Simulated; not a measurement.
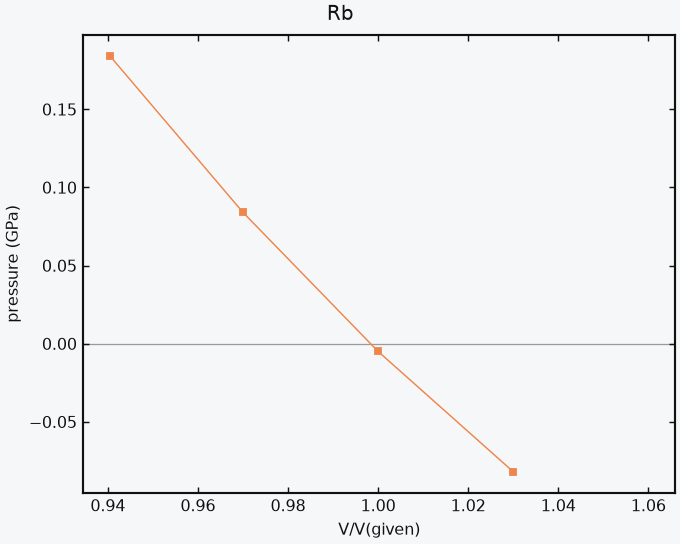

The plot gives the computed pressure against V/V(given) for Rb, space group Fm-3m (No. 225).

Cell as given: a = 5.057 Å, b = 5.057 Å, c = 5.057 Å, α = 60.00°, β = 60.00°, γ = 60.00°; 1 atom.

How it was computed, with an electronic-structure code: periodic Kohn-Sham DFT of a crystal at fixed atoms, scaled to the stated factor times the given cell; pressure positive in compression. Level: PBE.

```
       setting            value
        method  frozen-core PAW
    relativity           scalar
        k mesh         11×11×11
   occupations      Fermi–Dirac
smearing width          0.03 eV
   wave cutoff           420 eV
       PAW set           soft_2
```

V(given) is 91.44 Å³/atom.

The point at V/V(given) 1.060 is left out of the plot. What does the calculation give there?

```
V/V(given)  pressure (GPa)
     1.060          -0.148
```

Run times: 5 timed runs behind this took 2.3 to 5.5 s of wall time each (median 2.5 s), on one thread (processor not recorded). The program was a development build.
